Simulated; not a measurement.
# Density-of-states calculation of GdVO$_{4}$ (part 2 of 3)

Continued. System: GdVO$_{4}$ (disordered cell, 18 atoms in the cell). Method: DFT PBEsol, scalar-relativistic, plane waves, PAW, spin-polarised; cutoff 420 eV, 2×2×2 k-mesh, Gaussian smearing of 0.05 eV, collinear spins. It belongs to a series of runs on one base structure; here: the glass on a finer mesh.

Geometry of the input (Å; fractional positions):
```
6.6214  0.0000  0.0000
0.0000  6.6214  0.0000
0.0000  0.0000  6.6214
Gd 0.4929  0.0657  0.2742
Gd 0.1948  0.4298  0.4473
Gd 0.9571  0.1556  0.9881
O  0.5669  0.7425  0.2193
O  0.6013  0.5953  0.7834
O  0.2109  0.7768  0.3897
O  0.1978  0.1124  0.5983
O  0.5391  0.3850  0.3967
O  0.8683  0.5075  0.0809
O  0.9775  0.3930  0.7354
O  0.6474  0.1439  0.0227
O  0.9560  0.8504  0.7870
O  0.2093  0.2345  0.1911
O  0.8641  0.6352  0.4827
O  0.8753  0.0342  0.3642
V  0.8403  0.6018  0.8131
V  0.7062  0.5556  0.2931
V  0.0436  0.9236  0.5194
```

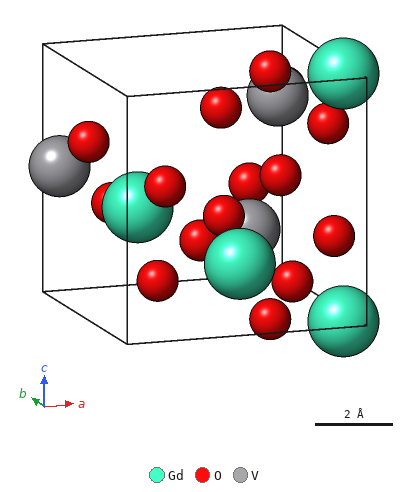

The structure (spheres-only view of the cell of the calculation, seen slightly off an axis). An atom can appear more than once, as a periodic image.

Output, continued:
```
  k-point 0 ↑: bands = ["-58.6786", "-58.5796", "-58.4912", "-37.3728", "-36.6345", "-36.5126", "-32.9067", "-32.7303", "-32.7129", "-32.6921", "-32.6321", "-32.5701", "-32.5683", "-32.5565", "-32.4934", "-15.4858", "-15.1371", "-15.0975", "-14.9190", "-14.5292", "-14.4502", "-14.3618", "-14.2449", "-14.0617", "-12.1941", "-11.5314", "-11.4474", "-11.1558", "-11.0331", "-10.7673", "-10.5894", "-10.5347", "-10.4160", "-10.3773", "-9.0724", "-8.0128", "0.5224", "0.6518", "0.9538", "1.0777",
      "1.1878", "1.2173", "1.3946", "1.5186", "1.6739", "1.7833", "1.9290", "1.9820", "2.0769", "2.1298", "2.3004", "2.4897", "2.5867", "2.7227", "2.8054", "2.8572", "2.9447", "3.0546", "3.1044", "3.1276", "3.1375", "3.1723", "3.3313", "3.3513", "3.4352", "3.4641", "3.5594", "3.5896", "3.6249", "3.7392", "3.7627", "3.8375", "3.8629", "3.9181", "3.9775", "4.0020", "4.0085", "4.0533", "4.0718", "4.1313",
      "4.1565", "4.1918", "4.2795", "4.3481", "4.5152", "4.5976", "4.7634", "4.9109", "5.0868", "5.2408", "5.4495", "5.6353", "5.6748", "7.6358", "7.9799", "8.1808", "8.2979", "8.4645", "8.5196", "9.2427", "9.4360", "9.7320", "9.8237", "9.9690", "10.0830", "10.2916", "10.3486", "10.5599", "10.7937", "11.2389", "11.4572", "11.5016", "11.8087", "12.1674", "12.2977", "12.5391", "12.5844", "12.8249", "13.1087", "13.6163",
      "13.7817", "13.9754", "14.3505", "14.6519", "15.0185", "15.3204", "15.4034", "15.8755", "16.2469", "16.4167", "16.9528", "17.0591", "17.6306", "18.0649", "18.2581", "18.3622", "18.4357", "18.6195", "18.8590", "19.3292", "19.4574", "19.8197", "20.0851", "20.2826", "20.7580", "20.9880", "21.2360", "21.6318", "21.7860", "22.0494", "22.2690", "22.4770", "22.7424", "23.1580", "23.4442", "23.6227", "23.7263", "23.8792", "24.2215", "24.4483",
      "24.7238", "24.9717", "25.2826", "25.3227", "25.3848", "25.4344", "25.7818", "25.9405", "26.0981", "26.1906", "26.2841", "26.5250", "26.7912", "27.0046", "27.2935", "27.3344", "27.5040", "27.6740", "27.8914", "28.0154", "28.1757", "28.3093", "28.4532", "28.7179", "28.8077", "29.3201", "29.4351", "29.6969", "29.8252", "29.9967", "30.1422", "30.5893", "30.7029", "30.9463", "30.9868", "31.1553", "31.4319", "31.6138", "31.8691", "32.0407",
      "32.2189", "32.4336", "32.6203", "32.8077", "33.1168", "33.2308", "33.4507", "33.5751", "33.8872"]
  k-point 1 ↑: bands = ["-58.6786", "-58.5796", "-58.4912", "-37.3728", "-36.6346", "-36.5126", "-32.9067", "-32.7315", "-32.7131", "-32.6819", "-32.6320", "-32.5790", "-32.5683", "-32.5565", "-32.4934", "-15.4814", "-15.1411", "-15.0953", "-14.9097", "-14.5055", "-14.4614", "-14.4058", "-14.2386", "-14.0696", "-11.9793", "-11.8461", "-11.2843", "-11.1566", "-11.0525", "-10.8093", "-10.5939", "-10.5050", "-10.4142", "-10.3706", "-9.0897", "-8.0161", "0.4824", "0.6720", "0.8891", "1.0545",
      "1.1182", "1.2088", "1.4442", "1.5720", "1.7663", "1.8171", "1.8866", "1.9701", "2.0497", "2.1563", "2.2841", "2.5344", "2.6742", "2.7895", "2.8531", "2.9039", "3.0074", "3.0557", "3.1073", "3.1281", "3.1645", "3.2157", "3.2875", "3.3354", "3.4212", "3.5071", "3.5200", "3.5606", "3.6612", "3.6930", "3.7552", "3.8112", "3.8407", "3.9077", "3.9430", "4.0054", "4.0088", "4.0218", "4.0778", "4.0905",
      "4.1386", "4.2290", "4.2570", "4.3515", "4.5266", "4.6044", "4.6586", "4.9440", "4.9820", "5.2089", "5.3868", "5.6544", "5.6642", "7.5623", "8.1508", "8.2287", "8.4191", "8.4751", "8.5274", "8.7821", "9.2726", "9.7136", "9.7864", "10.0406", "10.1845", "10.3614", "10.5294", "10.6549", "10.9934", "11.3347", "11.4408", "11.7156", "11.7604", "12.1352", "12.2549", "12.4159", "12.5839", "12.8299", "13.2367", "13.4363",
      "13.7355", "13.8756", "14.0177", "14.2948", "15.1173", "15.5318", "15.6806", "15.7457", "15.9947", "16.4802", "16.7321", "16.7808", "17.5674", "18.0263", "18.4657", "18.5975", "18.7644", "19.1191", "19.4380", "19.4514", "19.6099", "19.9614", "20.0798", "20.5083", "20.6672", "20.8918", "21.0787", "21.5462", "21.6881", "22.0057", "22.4519", "22.6459", "22.8241", "22.9806", "23.3155", "23.4976", "23.6205", "23.9840", "24.1051", "24.2536",
      "24.4703", "24.6023", "24.7213", "24.7903", "25.2120", "25.4833", "25.5287", "25.9789", "26.0263", "26.1176", "26.2746", "26.5924", "26.7533", "27.0196", "27.0721", "27.4042", "27.6085", "27.7846", "28.0129", "28.1842", "28.3606", "28.5863", "28.7982", "28.9153", "29.1980", "29.3264", "29.4179", "29.7083", "29.8805", "30.0211", "30.2759", "30.7327", "30.8331", "30.9369", "31.0870", "31.2833", "31.3302", "31.6366", "31.8008", "31.8904",
      "32.1054", "32.2992", "32.4634", "32.6895", "32.8611", "33.1538", "33.3021", "33.4047", "33.6057"]
  k-point 2 ↑: bands = ["-58.6786", "-58.5796", "-58.4912", "-37.3729", "-36.6346", "-36.5127", "-32.9066", "-32.7302", "-32.7129", "-32.6921", "-32.6320", "-32.5701", "-32.5683", "-32.5563", "-32.4934", "-15.4889", "-15.1560", "-15.1096", "-14.8957", "-14.5835", "-14.4577", "-14.3607", "-14.2446", "-14.0526", "-11.9141", "-11.6996", "-11.3077", "-11.1667", "-10.9617", "-10.8035", "-10.6797", "-10.6090", "-10.4783", "-10.3732", "-9.0797", "-8.0072", "0.5464", "0.7392", "0.7954", "0.9053",
      "1.0438", "1.1983", "1.4141", "1.4922", "1.6181", "1.7806", "1.8038", "2.0744", "2.1519", "2.2579", "2.4481", "2.5457", "2.5839", "2.6517", "2.7780", "2.9495", "3.0096", "3.0514", "3.0751", "3.1277", "3.1360", "3.2028", "3.2934", "3.4000", "3.4683", "3.5199", "3.6061", "3.6918", "3.7028", "3.7375", "3.7893", "3.8464", "3.8527", "3.8979", "3.9724", "3.9880", "4.0118", "4.0627", "4.0955", "4.1102",
      "4.1654", "4.2214", "4.3314", "4.3922", "4.4832", "4.6130", "4.7704", "4.7884", "4.9690", "5.2564", "5.4491", "5.6233", "5.6511", "7.6558", "7.9672", "8.2527", "8.3129", "8.4166", "8.5676", "9.1539", "9.3712", "9.5708", "9.6098", "9.9517", "10.0357", "10.2008", "10.5392", "10.5785", "10.8906", "11.1541", "11.4611", "11.7014", "11.9359", "12.0919", "12.1830", "12.4133", "12.6612", "12.8530", "13.1069", "13.4367",
      "13.7856", "13.9221", "14.5233", "14.6901", "14.8655", "15.5849", "15.9146", "16.2675", "16.3742", "16.4312", "16.5489", "16.7345", "17.0015", "17.4989", "18.1823", "18.6167", "18.6820", "18.7201", "18.9890", "19.3739", "19.7064", "19.8508", "20.2055", "20.4852", "20.8860", "21.0448", "21.2281", "21.4080", "21.8391", "21.9573", "22.1783", "22.7036", "22.8556", "22.9790", "23.3165", "23.4451", "23.7391", "23.8706", "24.1538", "24.2155",
      "24.3059", "24.7235", "24.8238", "25.0101", "25.1460", "25.3755", "25.5964", "25.9476", "26.0349", "26.1231", "26.3691", "26.5844", "26.9543", "27.0120", "27.2415", "27.7162", "27.7725", "27.9175", "28.0320", "28.2527", "28.4077", "28.7748", "28.8970", "29.0479", "29.1202", "29.3783", "29.4562", "29.8571", "29.9667", "30.0720", "30.3930", "30.4455", "30.6739", "30.7679", "30.9571", "31.3373", "31.5168", "31.6283", "31.9589", "32.1610",
      "32.3642", "32.4986", "32.7821", "32.8703", "32.9268", "33.0979", "33.3917", "33.4710", "33.5710"]
  k-point 7 ↓: bands = ["-58.6598", "-58.5736", "-58.4764", "-34.3536", "-33.6234", "-33.5069", "-32.8879", "-32.7128", "-32.7082", "-32.6643", "-32.6240", "-32.5710", "-32.5526", "-32.5433", "-32.4796", "-13.8936", "-13.5027", "-13.3965", "-13.1927", "-12.9535", "-12.7081", "-12.5248", "-12.1109", "-12.0305", "-11.7545", "-11.4896", "-11.0078", "-10.8898", "-10.7964", "-10.6625", "-10.5047", "-10.2613", "-10.1818", "-10.0036", "-8.4914", "-7.3511", "0.4390", "0.7850", "0.9022", "1.0244",
      "1.1586", "1.2639", "1.4419", "1.5366", "1.6142", "1.7152", "1.9287", "2.1406", "2.2812", "2.4957", "2.5557", "2.7438", "2.8548", "2.9987", "3.1210", "3.2402", "3.3604", "3.4479", "3.5930", "3.7531", "3.9088", "4.0127", "4.0340", "4.1471", "4.3390", "4.4023", "4.5461", "4.7090", "4.9171", "5.1953", "5.3141", "5.5589", "7.5942", "8.0394", "8.1641", "8.2232", "8.2786", "8.3475", "8.3696", "8.3932",
      "8.4088", "8.5190", "8.5286", "8.5462", "8.7074", "8.8020", "9.0425", "9.0692", "9.1056", "9.1461", "9.1807", "9.1942", "9.2272", "9.2384", "9.2441", "9.2731", "9.3062", "9.3942", "9.4075", "9.5117", "9.5542", "9.7388", "9.8951", "10.0792", "10.3006", "10.4345", "10.7838", "10.9925", "11.5637", "11.8561", "12.0988", "12.2562", "12.4539", "12.6676", "12.9074", "13.3091", "13.5022", "13.8477", "13.9523", "13.9849",
      "14.1409", "14.5808", "14.7224", "14.9004", "15.1556", "15.2695", "15.5370", "15.8657", "16.1498", "16.3393", "17.0650", "18.0437", "18.2830", "18.6280", "18.7307", "18.9713", "19.3136", "19.5861", "19.7360", "20.0318", "20.1761", "20.2263", "20.6772", "20.7319", "20.8214", "21.2257", "21.4249", "21.5221", "21.8162", "21.9366", "22.1328", "22.5758", "22.5954", "22.9532", "23.0446", "23.2481", "23.4364", "24.1398", "24.3559", "24.8034",
      "24.9495", "24.9910", "25.2385", "25.4171", "25.4824", "25.6647", "25.8964", "26.0781", "26.1867", "26.4852", "26.6157", "27.0903", "27.1789", "27.3716", "27.5487", "27.6237", "27.8647", "28.0839", "28.2722", "28.4035", "28.6334", "28.9092", "29.1805", "29.3520", "29.4456", "29.6451", "30.0069", "30.1450", "30.2779", "30.4609", "30.5596", "30.9517", "31.0460", "31.3429", "31.4670", "31.6001", "31.8003", "32.0109", "32.2212", "32.4291",
      "32.5002", "32.5686", "32.7619", "33.1185", "33.1995", "33.3733", "33.5323", "33.6350", "33.8082"]
--- Löwdin populations: 18 sites ---
  site symbol       q [e]    m [muB]
     0     Gd     17.0212     6.9428
     1     Gd     16.9109     6.9476
     2     Gd     16.9831     6.9407
     3      O      6.4245     0.0028
     4      O      6.4135     0.0001
     5      O      6.5613     0.0077
     6      O      6.5324     0.0092
     7      O      6.5496     0.0052
     8      O      6.6333     0.0056
     9      O      6.5516     0.0050
    10      O      6.5211     0.0441
    11      O      6.6751     0.0008
    12      O      6.5846     0.0299
    13      O      6.6342     0.0030
    14      O      6.5588     0.0044
    15      V     11.6414     0.0061
    16      V     11.6487     0.0188
    17      V     11.6650     0.0146
  spilling = 0.002969 (of n_electrons = 165.000000)
--- Bader charges: 18 sites ---
  site symbol  charge [e]  shift [e]    m [muB]
     0     Gd      2.0513     0.0001     6.9370
     1     Gd      2.1057     0.0008     6.9440
     2     Gd      2.0710     0.0002     6.9380
     3      O     -0.9036     0.0043     0.0060
     4      O     -0.7513     0.0052     0.0008
     5      O     -1.0451     0.0034     0.0115
     6      O     -1.0223     0.0036     0.0131
     7      O     -1.0960     0.0027     0.0095
     8      O     -1.1107     0.0024     0.0083
     9      O     -1.0705     0.0028     0.0088
    10      O     -1.1684     0.0011     0.0371
    11      O     -1.1412     0.0016     0.0045
    12      O     -1.2620     0.0003     0.0306
    13      O     -1.0802     0.0030     0.0047
    14      O     -1.0246     0.0041     0.0092
    15      V      2.1517     0.0102     0.0056
    16      V      2.1493     0.0127     0.0175
    17      V      2.1468     0.0119     0.0137
  estimated error of the sums over rays = 5.9e-4 e
--- Occupation matrices: 3 shells (Löwdin-built; ε = 2.00e-2, provisional) ---
  Gd0 f_4F: site group C1 (1)
  Gd0 f_4F up     Tr n = 6.9876  λ = 0.997 0.997 0.998 0.998 0.999 0.999 1.000  [7× z3 0.14 A(1.00)]
  Gd0 f_4F dn     Tr n = 0.1586  λ = 0.003 0.008 0.015 0.017 0.031 0.037 0.047  [7× z3 0.14 A(1.00)]
  Gd1 f_4F: site group C1 (1)
  Gd1 f_4F up     Tr n = 6.9922  λ = 0.997 0.998 0.999 0.999 0.999 1.000 1.000  [7× z3 0.14 A(1.00)]
  Gd1 f_4F dn     Tr n = 0.1425  λ = 0.006 0.009 0.013 0.019 0.022 0.033 0.040  [7× z3 0.14 A(1.00)]
  Gd2 f_4F: site group C1 (1)
  Gd2 f_4F up     Tr n = 6.9911  λ = 0.997 0.998 0.999 0.999 0.999 0.999 0.999  [7× z3 0.14 A(1.00)]
  Gd2 f_4F dn     Tr n = 0.1533  λ = 0.008 0.009 0.011 0.014 0.027 0.039 0.045  [7× z3 0.14 A(1.00)]
  Tr n, λ and their labels are of the run-group-symmetrised matrices; stabiliser: 1 of 2 elements of G0×{1,Θ} (closed), max defect 8.3e-16 at τ = 4.2e-3
```

Cost: the PBEsol single point behind this (18 atoms in its input) took 32 s of wall time on 8 threads of Arm Neoverse V2, with a peak memory of 2.3 GiB. Launch command: `dft run input.yaml --threads 8 --pin off --max-ram 14336MiB --backend cpu --events-out ev --progress --plain --runs-dir out`. The host was shared with other jobs. The program was a development build.
